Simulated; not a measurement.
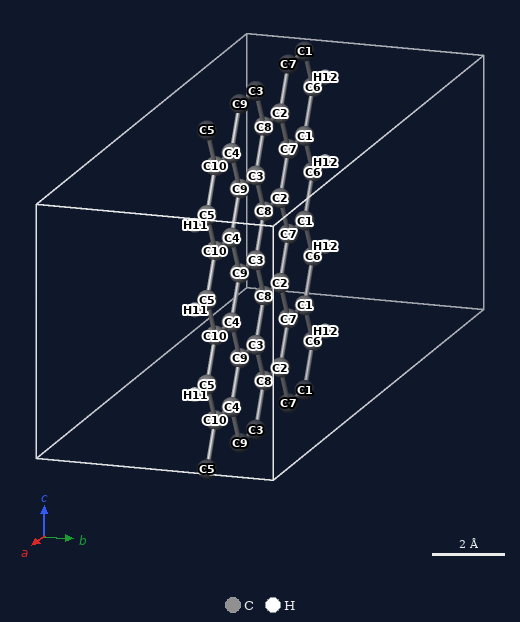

The starting structure (ball-and-stick view of the 3 repeat of the cell, with the vacuum cut short, seen slightly off an axis; neighbours outside the cell are drawn fainter; atoms are numbered from 1 in the order of the input). An atom can appear more than once, as a periodic image. Near neighbours in the periodic cell (some may lie outside the picture): C has 3 C at 1.42 Å; C has 2 C at 1.42 Å and 1 H at 1.09 Å; H has 1 C at 1.09 Å.

**Run report: C5H, geometry relaxation (part 1 of 2)**

C5H (12 atoms in the cell), computed with DFT PBE, scalar-relativistic, plane waves, PAW, no spin polarisation.

It belongs to a series of runs on one base structure; here: zigzag ribbon, 5 formula units a period, edges capped with H. Figures and captions count atoms from 1; the log counts them from 0 in places.

## What the program printed
```
Engine: dft, aarch64-unknown-linux-gnu
Pseudopotentials: kind: paw
Pseudopotential: C, paw, valence charge 4, recommended cutoff 420 eV (normal), C.paw
Pseudopotential: H, paw, valence charge 1, recommended cutoff 420 eV (normal), H.paw
Functional definition: PBE
  parameter kappa = 0.804
  parameter beta = 0.06672455060314922
  exchange = pbe_x(kappa = kappa, mu = beta*pi^2/3)
  correlation = pbe_c(beta = beta)
Crystal: 12 atoms, lattice volume = 467.953 Å³
Basis set: ecut = 420 eV, 9099 PW (Γ), exchange–correlation on 288×128×36 points (8 copies of the dense FFT grid, shifted against one another)
Bands: 33, of which v1, the nominal top of the filled ones, is band 21 counted from 1 (20 counted from 0)
Symmetry: 8 space group operations
Space group: Pmma (ITA 51), of the structure as read, at distance tolerance 7.8e-5 Å
k-points: 19 of 36
Non-local potential: C, projectors of the file, l = 0: 2, l = 1: 2, l = 2: 1
Non-local potential: H, projectors of the file, l = 0: 2, l = 1: 1
PAW form: soft (Blöchl's): semilocal exchange-correlation on the pseudo side does not see the compensation charge
PAW one-centre angular grid: C, 110 points (default); XC on 64 Gauss nodes
PAW one-centre angular grid: H, 110 points (default); XC on 64 Gauss nodes
Initial density: superposition of atomic densities (neutral atoms: chi_scale 0, normalization atom), corrected by the library's trained network
Initial wavefunctions: pseudopotential atomic-orbital guess
Functional: x = pbe(κ = 0.804, μ = 0.2195149727645171), c = pbe(β = 0.06672455060314922)
SCF iter   1: F=—  HF=-2540.663797 eV  |F-HF|=—  |Δ(HF+E_count)|=         —  Δρ=2.23e-3  dr2=5.16e-2  ethr=1.77e-3  ⟨swp⟩=9.9  Hψ=4007  notcnv=0  defer=27
preconditioner: auto → LDOS  [metal: Δε(μ)=0.005 eV  Ē_g=13.906 eV  σ=0.050 eV  W_gap=0.06  n_scr=46 (ndim 8)  ℏωp=11.1 eV  f_vac=0.719  D(μ)=8.44/eV (n_scr^D=46)  β→1.0]
SCF iter   2: F=—  HF=-2540.657659 eV  |F-HF|=—  |Δ(HF+E_count)|=   6.14e-3  Δρ=1.21e-3  dr2=1.22e-2  ethr=1.23e-4  ⟨swp⟩=4.1  Hψ=1338  notcnv=0  defer=120
SCF iter   3: F=—  HF=-2540.657689 eV  |F-HF|=—  |Δ(HF+E_count)|=   3.00e-5  Δρ=8.07e-4  dr2=7.19e-3  ethr=2.91e-5  ⟨swp⟩=2.6  Hψ=946  notcnv=0  defer=120
SCF iter   4: F=—  HF=-2540.657015 eV  |F-HF|=—  |Δ(HF+E_count)|=   6.74e-4  Δρ=5.79e-4  dr2=2.44e-3  ethr=1.71e-5  ⟨swp⟩=2.4  Hψ=875  notcnv=0  defer=120
SCF iter   5: F=—  HF=-2540.656968 eV  |F-HF|=—  |Δ(HF+E_count)|=   4.68e-5  Δρ=2.48e-4  dr2=5.09e-4  ethr=5.81e-6  ⟨swp⟩=2.4  Hψ=936  notcnv=0  defer=120
SCF iter   6: F=—  HF=-2540.657026 eV  |F-HF|=—  |Δ(HF+E_count)|=   5.76e-5  Δρ=1.34e-4  dr2=8.97e-5  ethr=1.21e-6  ⟨swp⟩=2.3  Hψ=879  notcnv=0  defer=120
SCF iter   7: F=—  HF=-2540.657289 eV  |F-HF|=—  |Δ(HF+E_count)|=   2.63e-4  Δρ=6.41e-5  dr2=2.13e-5  ethr=2.14e-7  ⟨swp⟩=2.0  Hψ=920  notcnv=0  defer=120
SCF iter   8: F=—  HF=-2540.657307 eV  |F-HF|=—  |Δ(HF+E_count)|=   1.81e-5  Δρ=1.96e-5  dr2=1.15e-6  ethr=5.07e-8  ⟨swp⟩=2.2  Hψ=798  notcnv=0  defer=120
SCF iter   9: F=-2540.657315 eV  HF=-2540.657314 eV  |F-HF|=1.03e-6  |Δ(HF+E_count)|=   6.31e-6  Δρ=5.95e-6  dr2=9.60e-8  ethr=2.38e-10  ⟨swp⟩=23.1  Hψ=6410  notcnv=0
SCF 1 converged in 9 iterations: F = -2540.657315 eV  dr2 = 9.60e-8
  greatest PAW one-centre occupation: 0.672 electrons in one spin orbital (limit 2), on the C atom at site 6 (counted from 0), in its partial waves of l = 0
relax step   1: F+E_penalty+E_count = -2540.65731467 eV  Δ(F+E_penalty+E_count) = +0.000e0 eV  max|allowed force component| = 1.703e0 eV/Å  Δτ_max = 0.0000 Å  P = -0.204 GPa  Ω = 467.953 Å³  fix = [a, b, alpha, beta, gamma]  reactions: a +0.155, b -0.011 GPa  (9 SCF iters, dr2 threshold 1.00e-7 eV, accepted)
Crystal: 12 atoms, lattice volume = 467.634 Å³
Initial density: handed on by an earlier stage of this run
Initial wavefunctions: those handed on with the density
iter 1 solved again at ethr=1.77e-5 eV; its pass at ethr=3.10e-3 eV (dr2=7.44e-3 eV) is discarded
SCF iter   1: F=—  HF=-2540.700679 eV  |F-HF|=—  |Δ(HF+E_count)|=         —  Δρ=1.18e-3  dr2=7.58e-3  ethr=1.77e-5  ⟨swp⟩=2.1  Hψ=2384  notcnv=0
preconditioner: auto → LDOS  [metal: Δε(μ)=0.018 eV  Ē_g=13.809 eV  σ=0.050 eV  W_gap=0.20  n_scr=46 (ndim 8)  ℏωp=11.1 eV  f_vac=0.724  D(μ)=6.82/eV (n_scr^D=38)  β→1.0]
SCF iter   2: F=—  HF=-2540.698507 eV  |F-HF|=—  |Δ(HF+E_count)|=   2.17e-3  Δρ=4.88e-4  dr2=1.01e-3  ethr=1.77e-5  ⟨swp⟩=2.7  Hψ=1178  notcnv=0
SCF iter   3: F=—  HF=-2540.699182 eV  |F-HF|=—  |Δ(HF+E_count)|=   6.75e-4  Δρ=2.89e-4  dr2=7.65e-4  ethr=2.40e-6  ⟨swp⟩=2.4  Hψ=1177  notcnv=0
SCF iter   4: F=—  HF=-2540.699171 eV  |F-HF|=—  |Δ(HF+E_count)|=   1.07e-5  Δρ=1.31e-4  dr2=1.72e-4  ethr=1.82e-6  ⟨swp⟩=2.9  Hψ=1076  notcnv=0  defer=3
SCF iter   5: F=—  HF=-2540.699189 eV  |F-HF|=—  |Δ(HF+E_count)|=   1.82e-5  Δρ=8.18e-5  dr2=3.27e-5  ethr=4.09e-7  ⟨swp⟩=2.1  Hψ=1151  notcnv=0  defer=3
SCF iter   6: F=—  HF=-2540.699187 eV  |F-HF|=—  |Δ(HF+E_count)|=   2.79e-6  Δρ=1.34e-5  dr2=1.43e-6  ethr=7.79e-8  ⟨swp⟩=2.0  Hψ=1097  notcnv=0  defer=3
SCF iter   7: F=-2540.699189 eV  HF=-2540.699189 eV  |F-HF|=3.85e-7  |Δ(HF+E_count)|=   2.33e-6  Δρ=4.92e-6  dr2=1.78e-7  ethr=2.86e-9  ⟨swp⟩=16.5  Hψ=5266  notcnv=0
SCF 2 converged in 7 iterations: F = -2540.699189 eV  dr2 = 1.78e-7
  greatest PAW one-centre occupation: 0.673 electrons in one spin orbital (limit 2), on the C atom at site 9 (counted from 0), in its partial waves of l = 0
relax step   2: F+E_penalty+E_count = -2540.69918939 eV  Δ(F+E_penalty+E_count) = -4.187e-2 eV  max|allowed force component| = 7.969e-1 eV/Å  Δτ_max = 0.0118 Å  P = -0.077 GPa  Ω = 467.634 Å³  energy of the carried Pulay correction = +2.207e-4 eV  fix = [a, b, alpha, beta, gamma]  reactions: a +0.180, b -0.011 GPa  (7 SCF iters, dr2 threshold 1.20e-6 eV, accepted)
Crystal: 12 atoms, lattice volume = 467.047 Å³
Basis set: ecut = 420 eV, 9087 PW (Γ), exchange–correlation on 288×128×36 points (8 copies of the dense FFT grid, shifted against one another)
iter 1 solved again at ethr=1.48e-5 eV; its pass at ethr=3.10e-3 eV (dr2=6.22e-3 eV) is discarded
SCF iter   1: F=—  HF=-2540.713054 eV  |F-HF|=—  |Δ(HF+E_count)|=         —  Δρ=1.21e-3  dr2=6.46e-3  ethr=1.48e-5  ⟨swp⟩=2.4  Hψ=2437  notcnv=0  defer=1
preconditioner: auto → LDOS  [metal: Δε(μ)=0.022 eV  Ē_g=13.819 eV  σ=0.050 eV  W_gap=0.24  n_scr=46 (ndim 8)  ℏωp=11.1 eV  f_vac=0.723  D(μ)=6.55/eV (n_scr^D=38)  β→1.0]
SCF iter   2: F=—  HF=-2540.711104 eV  |F-HF|=—  |Δ(HF+E_count)|=   1.95e-3  Δρ=4.79e-4  dr2=1.16e-3  ethr=1.48e-5  ⟨swp⟩=2.4  Hψ=1195  notcnv=0
SCF iter   3: F=—  HF=-2540.711572 eV  |F-HF|=—  |Δ(HF+E_count)|=   4.68e-4  Δρ=2.93e-4  dr2=5.99e-4  ethr=2.75e-6  ⟨swp⟩=2.1  Hψ=1201  notcnv=0
SCF iter   4: F=—  HF=-2540.711556 eV  |F-HF|=—  |Δ(HF+E_count)|=   1.58e-5  Δρ=1.85e-4  dr2=3.59e-4  ethr=1.43e-6  ⟨swp⟩=2.4  Hψ=995  notcnv=0
SCF iter   5: F=—  HF=-2540.711559 eV  |F-HF|=—  |Δ(HF+E_count)|=   3.08e-6  Δρ=8.55e-5  dr2=6.03e-5  ethr=8.55e-7  ⟨swp⟩=1.9  Hψ=790  notcnv=0
SCF iter   6: F=—  HF=-2540.711574 eV  |F-HF|=—  |Δ(HF+E_count)|=   1.47e-5  Δρ=2.53e-5  dr2=4.99e-6  ethr=1.44e-7  ⟨swp⟩=2.6  Hψ=1168  notcnv=0
iter 7 did not close the SCF: its close was put off until two iterations running show no level that it waits for move by more than its bar (scf_convergence_deferred on its scf_iter line)
SCF iter   7: F=-2540.711575 eV  HF=-2540.711574 eV  |F-HF|=6.97e-7  |Δ(HF+E_count)|=   6.92e-7  Δρ=6.60e-6  dr2=2.63e-7  ethr=2.86e-9  ⟨swp⟩=17.2  Hψ=5530  notcnv=0
SCF iter   8: F=-2540.711575 eV  HF=-2540.711575 eV  |F-HF|=1.11e-7  |Δ(HF+E_count)|=   6.28e-7  Δρ=2.21e-6  dr2=4.30e-8  ethr=6.26e-10  ⟨swp⟩=10.3  Hψ=4620  notcnv=0
SCF 3 converged in 8 iterations: F = -2540.711575 eV  dr2 = 4.30e-8
  greatest PAW one-centre occupation: 0.674 electrons in one spin orbital (limit 2), on the C atom at site 5 (counted from 0), in its partial waves of l = 0
relax step   3: F+E_penalty+E_count = -2540.71157521 eV  Δ(F+E_penalty+E_count) = -1.239e-2 eV  max|allowed force component| = 3.245e-2 eV/Å  Δτ_max = 0.0132 Å  P = +0.007 GPa  Ω = 467.047 Å³  energy of the carried Pulay correction = +6.262e-4 eV  fix = [a, b, alpha, beta, gamma]  reactions: a -0.025, b -0.011 GPa  (8 SCF iters, dr2 threshold 1.20e-6 eV, accepted)
Crystal: 12 atoms, lattice volume = 467.182 Å³
iter 1 solved again at ethr=1.48e-7 eV; its pass at ethr=3.10e-3 eV (dr2=6.20e-5 eV) is discarded
SCF iter   1: F=—  HF=-2540.711478 eV  |F-HF|=—  |Δ(HF+E_count)|=         —  Δρ=1.27e-4  dr2=5.81e-5  ethr=1.48e-7  ⟨swp⟩=2.2  Hψ=2097  notcnv=0
preconditioner: auto → LDOS  [metal: Δε(μ)=0.016 eV  Ē_g=13.816 eV  σ=0.050 eV  W_gap=0.18  n_scr=46 (ndim 8)  ℏωp=11.1 eV  f_vac=0.724  D(μ)=7.13/eV (n_scr^D=42)  β→1.0]
SCF iter   2: F=—  HF=-2540.711557 eV  |F-HF|=—  |Δ(HF+E_count)|=   7.95e-5  Δρ=6.47e-5  dr2=2.74e-5  ethr=1.38e-7  ⟨swp⟩=2.4  Hψ=1294  notcnv=0
SCF iter   3: F=—  HF=-2540.711561 eV  |F-HF|=—  |Δ(HF+E_count)|=   3.93e-6  Δρ=2.40e-5  dr2=2.83e-6  ethr=6.53e-8  ⟨swp⟩=2.1  Hψ=1083  notcnv=0
SCF iter   4: F=—  HF=-2540.711562 eV  |F-HF|=—  |Δ(HF+E_count)|=   5.77e-7  Δρ=1.20e-5  dr2=1.12e-6  ethr=6.73e-9  ⟨swp⟩=2.1  Hψ=943  notcnv=0
SCF iter   5: F=—  HF=-2540.711562 eV  |F-HF|=—  |Δ(HF+E_count)|=   7.36e-7  Δρ=8.04e-6  dr2=5.39e-7  ethr=2.67e-9  ⟨swp⟩=1.0  Hψ=627  notcnv=0
SCF iter   6: F=—  HF=-2540.711563 eV  |F-HF|=—  |Δ(HF+E_count)|=   8.40e-7  Δρ=4.09e-6  dr2=1.26e-7  ethr=1.28e-9  ⟨swp⟩=2.8  Hψ=1032  notcnv=0
SCF iter   7: F=-2540.711563 eV  HF=-2540.711563 eV  |F-HF|=2.90e-8  |Δ(HF+E_count)|=   1.36e-7  Δρ=1.08e-6  dr2=8.30e-9  ethr=1.57e-10  ⟨swp⟩=14.1  Hψ=4669  notcnv=0
SCF 4 converged in 7 iterations: F = -2540.711563 eV  dr2 = 8.30e-9
relax step   4: F+E_penalty+E_count = -2540.71156335 eV  Δ(F+E_penalty+E_count) = +1.186e-5 eV  max|allowed force component| = 2.768e-3 eV/Å  Δτ_max = 0.0013 Å  P = -0.003 GPa  Ω = 467.182 Å³  energy of the carried Pulay correction = +5.330e-4 eV  fix = [a, b, alpha, beta, gamma]  reactions: a -0.004, b -0.011 GPa  (7 SCF iters, dr2 threshold 6.58e-8 eV, accepted)
Initial wavefunctions: pseudopotential atomic-orbital guess (no wavefunctions were taken with the density)
iter 1 solved again at ethr=4.54e-7 eV; its pass at ethr=3.10e-3 eV (dr2=1.91e-4 eV) is discarded
SCF iter   1: F=—  HF=-2540.710838 eV  |F-HF|=—  |Δ(HF+E_count)|=         —  Δρ=5.06e-6  dr2=2.11e-8  ethr=4.54e-7  ⟨swp⟩=6.5  Hψ=6155  notcnv=0  defer=4
eigensolver tolerance schedule: the retry pair's looser diagonalisation over-reported the residual by 9036.87 of it (diagonalisation noise at an unbounded share of the residual, at the tolerance the schedule requests for it); recorded, not acted on — ethr = c·dr2/N_el stays at c = 1.0e-1
preconditioner: auto → LDOS  [metal: Δε(μ)=0.016 eV  Ē_g=13.817 eV  σ=0.050 eV  W_gap=0.18  n_scr=46 (ndim 8)  ℏωp=11.1 eV  f_vac=0.724  D(μ)=7.11/eV (n_scr^D=42)  β→1.0]
SCF iter   2: F=—  HF=-2540.711106 eV  |F-HF|=—  |Δ(HF+E_count)|=   2.68e-4  Δρ=1.19e-6  dr2=6.62e-9  ethr=5.03e-11  ⟨swp⟩=3.3  Hψ=1360  notcnv=0  defer=2
SCF iter   3: F=—  HF=-2540.711106 eV  |F-HF|=—  |Δ(HF+E_count)|=   3.76e-9  Δρ=6.30e-7  dr2=2.01e-9  ethr=1.58e-11  ⟨swp⟩=2.0  Hψ=979  notcnv=0  defer=2
SCF iter   4: F=—  HF=-2540.711106 eV  |F-HF|=—  |Δ(HF+E_count)|=  2.42e-10  Δρ=2.67e-7  dr2=7.15e-10  ethr=4.78e-12  ⟨swp⟩=2.0  Hψ=974  notcnv=0  defer=2
SCF iter   5: F=—  HF=-2540.711106 eV  |F-HF|=—  |Δ(HF+E_count)|=   1.00e-9  Δρ=1.80e-7  dr2=3.02e-10  ethr=1.70e-12  ⟨swp⟩=2.2  Hψ=782  notcnv=0  defer=2
SCF iter   6: F=—  HF=-2540.711106 eV  |F-HF|=—  |Δ(HF+E_count)|=  4.80e-10  Δρ=9.57e-8  dr2=9.76e-11  ethr=1.00e-12  ⟨swp⟩=1.3  Hψ=655  notcnv=0  defer=2
SCF iter   7: F=-2540.711106 eV  HF=-2540.711106 eV  |F-HF|=6.37e-11  |Δ(HF+E_count)|=  1.59e-10  Δρ=4.86e-8  dr2=1.44e-11  ethr=1.00e-12  ⟨swp⟩=15.6  Hψ=4093  notcnv=0
SCF 5 converged in 7 iterations: F = -2540.711106 eV  dr2 = 1.44e-11
relax step   5: F+E_penalty+E_count = -2540.71110639 eV  Δ(F+E_penalty+E_count) = +4.570e-4 eV  max|allowed force component| = 2.903e-3 eV/Å  Δτ_max = 0.0000 Å  P = -0.004 GPa  Ω = 467.182 Å³  fix = [a, b, alpha, beta, gamma]  reactions: a -0.008, b -0.004 GPa  stress off target by 1.14e-3 GPa on what of the cell is left free  SCF on the basis re-selected at this cell (its energy is not comparable with the rows above)  (7 SCF iters)
```

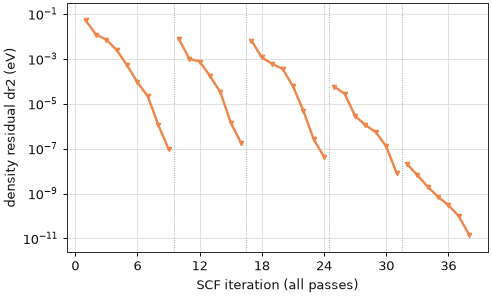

Convergence of the self-consistent field: density residual dr2 against the SCF iteration. The dotted lines part the SCF passes of the relaxation: geometry steps, rejected trials and re-solves on a re-selected basis. The 5 passes take 7 to 9 iterations each, 38 in all.

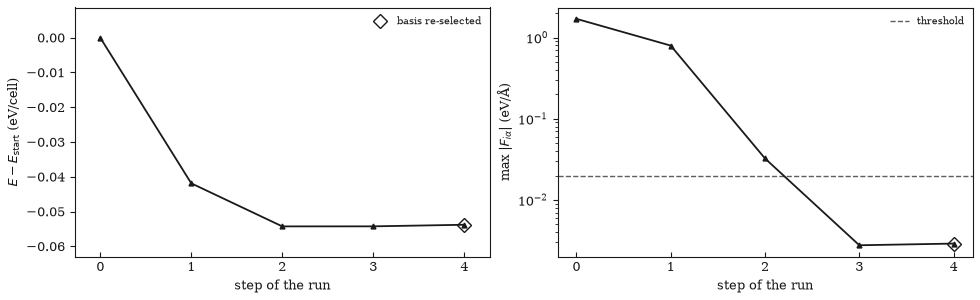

Progress of the relaxation, step by step (the first geometry is step 0 here and step 1 in the log).

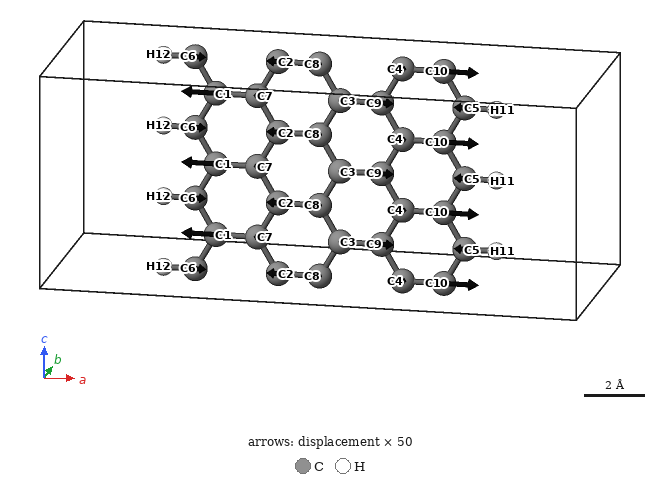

The starting structure with the displacements as black arrows, magnified 50 times (ball-and-stick view of the 3 repeat of the cell, with the vacuum cut short, seen slightly off an axis). The largest moves relative to the cell, 0.024 Å, are those of C1 and C10. Largest moves by element: C 0.024 Å, H 0.006 Å. Along the periodic axis the drawn cell goes c 7.400 → 7.387 Å (−0.2 %). Among the contacts that change: C1–C7 1.424 → 1.445 Å, C1–C6 1.424 → 1.407 Å, C2–C8 1.424 → 1.434 Å, C2–C7 1.424 → 1.420 Å. Among the angles that change: C10–C5–C10 120.0° → 122.2°. After 3 geometry steps the energy has fallen by 54.2 meV per cell of the calculation. The largest force component goes from 1.7 to 0.0029 eV/Å. A last SCF at the same geometry on a re-selected plane-wave basis shifts the energy by +0.5 meV per cell of the calculation. (Atoms are counted from 1 in the order of the input.)

Time and hardware: a run of the PBE cell relaxation behind this (12 atoms in its input) needed 26 s of wall time on 4 threads of Arm Neoverse V1, with a peak memory of 0.9 GiB. Command: `dft run input.yaml --threads 4 --pin off --max-ram 12288MiB --backend cpu --events-out ev --progress --plain --runs-dir out`. The host was shared, so the time is rough. The program was a development build.
